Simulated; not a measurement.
## ZnSnN$_{2}$: one change and its effect

System: ZnSnN$_{2}$ (R3m, 4 atoms in the cell).
Method of the first run: DFT, PBE, plane waves, PAW, no spin polarisation.

The structure was built on a prototype by a generator; it need not be a known phase. The geometry comes from this level: r2SCAN (a point of a series of strains). Text and figures count atoms from 1; the logs count them from 0 in places.

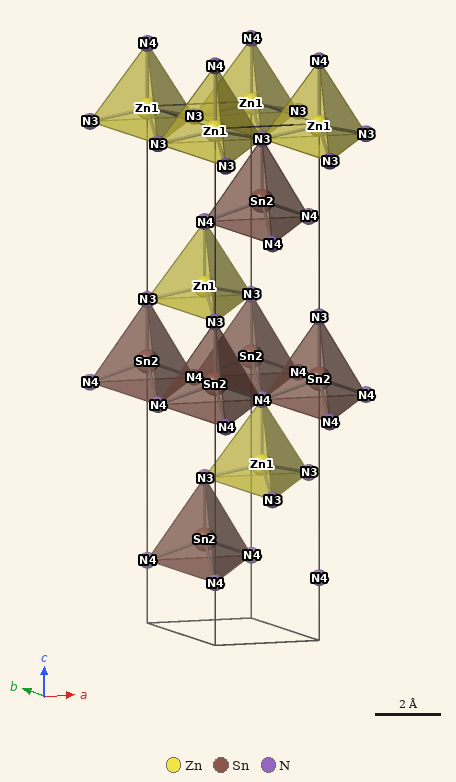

The structure as given in the input (polyhedral view of the cell 3 times as large as that of the calculation, set on its symmetry axes, seen at an oblique angle; polyhedra are completed across the faces of the cell; atoms are numbered from 1 in the order of the input).

**Input file, the first run**
```yaml
crystal:
  lattice:
    - [1.6430743869, 0.9486294396, 5.575029921]
    - [-1.6430743869, 0.9486294396, 5.575029921]
    - [0.0, -1.8972588792, 5.575029921]
  atoms:
    - { symbol: Zn, position: [1.003937576, 0.003937576, 0.003937576] }
    - { symbol: Sn, position: [0.4937110907, 0.4937110907, 0.4937110907] }
    - { symbol: "N", position: [0.3738517518, 0.3738517518, 0.3738517518] }
    - { symbol: "N", position: [0.8784995815, 0.8784995815, 0.8784995815] }
kpoints:
  mp_grid: { grid: [8, 8, 8] }
  band_path:
    path:
      - [0.0, 0.0, 0.0]
      - [-0.5, -0.5, -0.5]
      - [-0.5, -0.187983075, -0.812016925]
      - [-0.187983075, 0.187983075, -0.5]
      - [0.0, 0.0, -0.5]
      - [0.0, 0.3439915375, -0.3439915375]
      - [-0.3439915375, 0.0, -0.6560084625]
      - [-0.5, 0.0, -0.5]
      - [0.21582, 0.21582, 0.21582]
    npoints: 1
hamiltonian:
  xc: pbe
scf:
  occupations: { method: fermi_dirac, width: 0.02 }
  n_extra_bands: 5
output:
  forces: true
  stress: true
  eigenvalues: true
```

Command:
```bash
dft run input.yaml --threads 2 --pin off --max-ram 2211MiB --backend cpu --events-out ev --progress --plain --runs-dir out
```

Hardware: 2 threads of Arm Neoverse V1, 24 GiB of memory available, shared host.

**Output, shortened to warnings, some set-up lines, iterations and results (the first run)**
```
Basis set: ecut = 420 eV, 1051 PW (Γ), FFT grids on a1−a3, a2−a3, a3, exchange–correlation on 48×48×80 points (8 copies of the dense FFT grid, shifted against one another)
Symmetry: 6 space group operations
k-points: 65 of 512 (time reversal used)
Initial density: superposition of atomic densities (neutral atoms: chi_scale 0, normalization atom), corrected by the library's trained network
[...]
SCF iter   1: F=—  HF=-10110.389695 eV  |F-HF|=—  |Δ(HF+E_count)|=         —  Δρ=3.47e-3  dr2=6.71e-3  ethr=1.77e-3  ⟨swp⟩=6.0  Hψ=7550  notcnv=0
SCF iter   2: F=—  HF=-10110.388495 eV  |F-HF|=—  |Δ(HF+E_count)|=   1.20e-3  Δρ=1.80e-3  dr2=2.54e-3  ethr=1.86e-5  ⟨swp⟩=2.3  Hψ=3389  notcnv=0  defer=46
SCF iter   3: F=—  HF=-10110.388120 eV  |F-HF|=—  |Δ(HF+E_count)|=   3.76e-4  Δρ=9.01e-4  dr2=9.32e-4  ethr=7.05e-6  ⟨swp⟩=2.2  Hψ=2345  notcnv=0  defer=46
SCF iter   4: F=—  HF=-10110.387901 eV  |F-HF|=—  |Δ(HF+E_count)|=   2.18e-4  Δρ=4.19e-4  dr2=2.05e-4  ethr=2.59e-6  ⟨swp⟩=2.0  Hψ=2080  notcnv=0  defer=46
SCF iter   5: F=—  HF=-10110.387863 eV  |F-HF|=—  |Δ(HF+E_count)|=   3.88e-5  Δρ=2.10e-4  dr2=7.89e-5  ethr=5.70e-7  ⟨swp⟩=2.0  Hψ=2374  notcnv=0  defer=46
SCF iter   6: F=—  HF=-10110.387858 eV  |F-HF|=—  |Δ(HF+E_count)|=   4.79e-6  Δρ=1.21e-4  dr2=1.41e-5  ethr=2.19e-7  ⟨swp⟩=2.1  Hψ=2065  notcnv=0  defer=46
SCF iter   7: F=—  HF=-10110.387855 eV  |F-HF|=—  |Δ(HF+E_count)|=   2.95e-6  Δρ=4.24e-5  dr2=1.50e-6  ethr=3.92e-8  ⟨swp⟩=2.0  Hψ=2525  notcnv=0  defer=46
SCF iter   8: F=—  HF=-10110.387855 eV  |F-HF|=—  |Δ(HF+E_count)|=   3.53e-8  Δρ=1.28e-5  dr2=1.55e-7  ethr=4.17e-9  ⟨swp⟩=2.7  Hψ=2592  notcnv=0  defer=46
SCF iter   9: F=-10110.387855 eV  HF=-10110.387855 eV  |F-HF|=2.61e-9  |Δ(HF+E_count)|=   1.35e-8  Δρ=4.99e-6  dr2=2.06e-8  ethr=2.78e-10  ⟨swp⟩=8.5  Hψ=6327  notcnv=0
SCF 1 converged in 9 iterations: F = -10110.387855 eV  dr2 = 2.06e-8
NSCF: frozen V_eff on 9 k-points
SCF converged after 9 iterations
Free energy (F): -10110.387855 eV
Harris-Foulkes:  -10110.387855 eV  (|F-HF|=2.61e-9)
Internal energy: -10110.387418 eV  (E = F + TS)
E sigma→0 (E₀):  -10110.387637 eV
Entropy (-TS):   -0.000437 eV (-0.109 meV/atom)
Fermi energy:    11.262922 eV
--- Per-component energies (eV) ---
  E_band       = 15.112037
  E_kinetic    = 581.184404
  E_local      = -2782.349163  (includes V_loc(G=0)·N_el)
  E_nonlocal   = 676.721219
  E_hartree    = 1320.155556
  E_xc         = -639.005956
  E_vxc        = -300.264722  (∫ρ·V_xc dr)
  E_paw        = -6225.388141  (= ΣΔE_a)
  E_vpaw       = -800.488274  (= ΣTr[D̂ρ^β])
  E_aug_tail   = -0.000171  (compensation charges beyond the density's cutoff)
  E_ewald      = -3041.705165
  E_smearing   = -0.000437  (= −TS)
  E_closure    = 0.000000  (closes the sum)
  Σ components = -10110.387855   (vs F -10110.387855, Δ=0.00e0)
--- Forces (eV/Å), atoms counted from 1 ---
  atom   1  Zn    -0.00000000    -0.00000000    -0.00424880
  atom   2  Sn     0.00000000     0.00000000    -0.04187686
  atom   3  N     -0.00000000     0.00000000    -0.19266974
  atom   4  N      0.00000000     0.00000000     0.23886410
  max |Σ_I F_I| component: 6.87e-5 eV/Å
--- Stress (GPa, compression-positive) ---
       15.222727       0.000000       0.000000
        0.000000      15.222727       0.000000
        0.000000       0.000000       5.329328
  P = ⅓ Tr σ = 11.9249 GPa (119.249 kbar)
```

The second run used a changed input.

**The two runs side by side**

```csv
quantity,the first run,the second run
outcome,converged,converged
free energy per atom (eV),−2527.5970,−2533.4263
gap on the mesh (eV),0.00,0.00
pressure (GPa),11.92,7.19
largest force (eV/Å),0.239,0.003
SCF iterations,9,10
irreducible k-points,65,65
plane waves at Γ,1051,1299
wall time (shared host),5.5 s,15 s
```

What was changed in the input?

The change (lines with − go, lines with + come):
```diff
-  xc: pbe
+  xc: r2scan
```

The total energies belong to different methods, so their difference says nothing on which is more stable or more accurate. The pressure goes from 11.92 to 7.19 GPa. The largest force goes from 0.239 to 0.003 eV/Å. The functional changes from PBE to r2SCAN. The SCF takes 10 iterations against 9. The default cutoff goes from 420 to 500 eV with the change. The plane waves at Γ go from 1051 to 1299. On the same kind of shared host the second run took about 2.7 times as long.

**Output, shortened to warnings, some set-up lines, iterations and results (the second run)**
```
Basis set: ecut = 500 eV, 1299 PW (Γ), FFT grids on a1−a3, a2−a3, a3, exchange–correlation on 96×96×180 points (64 copies of the dense FFT grid, shifted against one another)
Symmetry: 6 space group operations
k-points: 65 of 512 (time reversal used)
Initial density: superposition of atomic densities (neutral atoms: chi_scale 0, normalization atom), corrected by the library's trained network
[...]
SCF iter   1: F=—  HF=-10133.677144 eV  |F-HF|=—  |Δ(HF+E_count)|=         —  Δρ=1.74e-2  dr2=1.06e-1  dr2_τ=1.61e-1  ethr=1.77e-3  ⟨swp⟩=6.0  Hψ=7617  notcnv=0
SCF iter   2: F=—  HF=-10133.711930 eV  |F-HF|=—  |Δ(HF+E_count)|=   3.48e-2  Δρ=5.27e-3  dr2=1.87e-2  dr2_τ=5.48e-4  ethr=2.95e-4  ⟨swp⟩=2.2  Hψ=2964  notcnv=0  defer=62
SCF iter   3: F=—  HF=-10133.708012 eV  |F-HF|=—  |Δ(HF+E_count)|=   3.92e-3  Δρ=4.67e-3  dr2=1.28e-2  dr2_τ=9.39e-5  ethr=5.21e-5  ⟨swp⟩=2.0  Hψ=2358  notcnv=0  defer=62
SCF iter   4: F=—  HF=-10133.705067 eV  |F-HF|=—  |Δ(HF+E_count)|=   2.94e-3  Δρ=1.20e-3  dr2=1.21e-3  dr2_τ=3.23e-5  ethr=3.56e-5  ⟨swp⟩=2.7  Hψ=2348  notcnv=0  defer=62
SCF iter   5: F=—  HF=-10133.705146 eV  |F-HF|=—  |Δ(HF+E_count)|=   7.83e-5  Δρ=5.88e-4  dr2=5.20e-4  dr2_τ=2.42e-5  ethr=3.36e-6  ⟨swp⟩=2.2  Hψ=2342  notcnv=0  defer=60
SCF iter   6: F=—  HF=-10133.705020 eV  |F-HF|=—  |Δ(HF+E_count)|=   1.25e-4  Δρ=2.03e-4  dr2=7.44e-5  dr2_τ=2.74e-6  ethr=1.44e-6  ⟨swp⟩=2.4  Hψ=2316  notcnv=0  defer=60
SCF iter   7: F=—  HF=-10133.705011 eV  |F-HF|=—  |Δ(HF+E_count)|=   9.23e-6  Δρ=1.21e-4  dr2=1.58e-5  dr2_τ=2.96e-7  ethr=2.07e-7  ⟨swp⟩=2.6  Hψ=2431  notcnv=0  defer=60
SCF iter   8: F=—  HF=-10133.705011 eV  |F-HF|=—  |Δ(HF+E_count)|=   5.46e-7  Δρ=6.13e-5  dr2=3.13e-6  dr2_τ=6.49e-8  ethr=4.38e-8  ⟨swp⟩=2.9  Hψ=2249  notcnv=0  defer=60
SCF iter   9: F=—  HF=-10133.705011 eV  |F-HF|=—  |Δ(HF+E_count)|=   1.02e-7  Δρ=2.07e-5  dr2=3.40e-7  dr2_τ=2.10e-8  ethr=8.70e-9  ⟨swp⟩=2.0  Hψ=2242  notcnv=0  defer=60
SCF iter  10: F=-10133.705010 eV  HF=-10133.705010 eV  |F-HF|=4.46e-8  |Δ(HF+E_count)|=   2.60e-8  Δρ=9.30e-6  dr2=7.85e-8  dr2_τ=5.72e-9  ethr=2.78e-10  ⟨swp⟩=9.9  Hψ=6580  …
SCF 1 converged in 10 iterations: F = -10133.705010 eV  dr2 = 7.85e-8
NSCF: frozen V_eff on 9 k-points
SCF converged after 10 iterations
Free energy (F): -10133.705010 eV
Harris-Foulkes:  -10133.705010 eV  (|F-HF|=4.46e-8)
Internal energy: -10133.704585 eV  (E = F + TS)
E sigma→0 (E₀):  -10133.704798 eV
Entropy (-TS):   -0.000425 eV (-0.106 meV/atom)
Fermi energy:    11.068389 eV
--- Per-component energies (eV) ---
  E_band       = -5.192364
  E_kinetic    = 580.778944
  E_local      = -2789.047295  (includes V_loc(G=0)·N_el)
  E_nonlocal   = 679.309731
  E_hartree    = 1327.506612
  E_xc         = -616.645386
  E_vxc        = -325.725353  (∫ρ·V_xc dr)
  E_paw        = -6274.395577  (= ΣΔE_a)
  E_vpaw       = -824.608449  (= ΣTr[D̂ρ^β])
  E_aug_tail   = -0.000022  (compensation charges beyond the density's cutoff)
  E_vtau       = 19.085976  (kinetic-family band-sum trace: ∫τ·v_τ [+ j·A + Jᵃ·Aᵃ] dr)
  E_ewald      = -3041.705165
  E_core_change = 0.493572  (= ΣΔE_core)
  E_smearing   = -0.000425  (= −TS)
  E_closure    = 0.000000  (closes the sum)
  Σ components = -10133.705010   (vs F -10133.705010, Δ=0.00e0)
--- Forces (eV/Å), atoms counted from 1 ---
  atom   1  Zn    -0.00000000    -0.00000000     0.00034628
  atom   2  Sn     0.00000000     0.00000000    -0.00029075
  atom   3  N      0.00000000     0.00000000    -0.00335449
  atom   4  N     -0.00000000    -0.00000000     0.00342866
  max |Σ_I F_I| component: 1.30e-4 eV/Å
--- Stress (GPa, compression-positive) ---
       10.780116       0.000000       0.000000
        0.000000      10.780116       0.000000
        0.000000       0.000000       0.009483
  P = ⅓ Tr σ = 7.1899 GPa (71.899 kbar)
```
